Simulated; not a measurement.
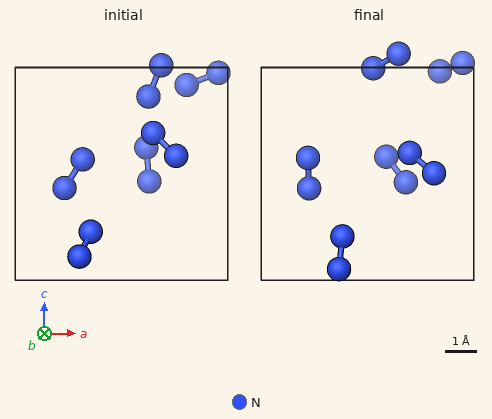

The structure of an amorphous cell of composition N before (left) and after (right) a relaxation, at one scale.

The picture is a ball-and-stick view of the cell of the calculation, seen along the b axis.

The cell holds 6 N2. The run prepares the start of a later molecular dynamics calculation, from a guessed geometry.

Computed with an electronic-structure code, DFT PBE-D3(BJ), scalar-relativistic, plane waves, PAW. Settings: plane-wave cutoff 420 eV; k-point mesh 1 × 1 × 1; occupations fermi dirac; smearing width 0.05 eV; no spin polarisation; atoms relaxed in a fixed cell; force threshold 0.3 eV/Å; at most 15 steps.

### Summarise the run.

The atom that moves furthest is an N atom (1.19 Å along [−2 −1 3]). The lattice vectors keep their values. Near-neighbour distances that change, for instance: N–N 1.130 → 1.102 Å. The energy falls by 139 meV per atom in 8 accepted moves (10 points after the start). Largest force component: 4.5 eV/Å at the start, 0.2 eV/Å at the end. The line search rejected the trial step at point 7 of the run, counted from 0. 1 step only repeated the SCF at the same geometry. The forces were under the threshold at step 5 (counted from 0), but the run went on from there.

Limits of the set-up: the periodic images lie only 7.0 Å apart, so the values are limited by the cell's size.

A run of the PBE-D3(BJ) relaxation behind this (12 atoms in its input) took 15 s of wall time on one thread of Arm Neoverse V1. Command: `dft run input.yaml --threads 1 --pin off --max-ram 3072MiB --backend cpu --events-out ev --progress --plain --runs-dir out`. The host was shared with other jobs. The program was a development build.
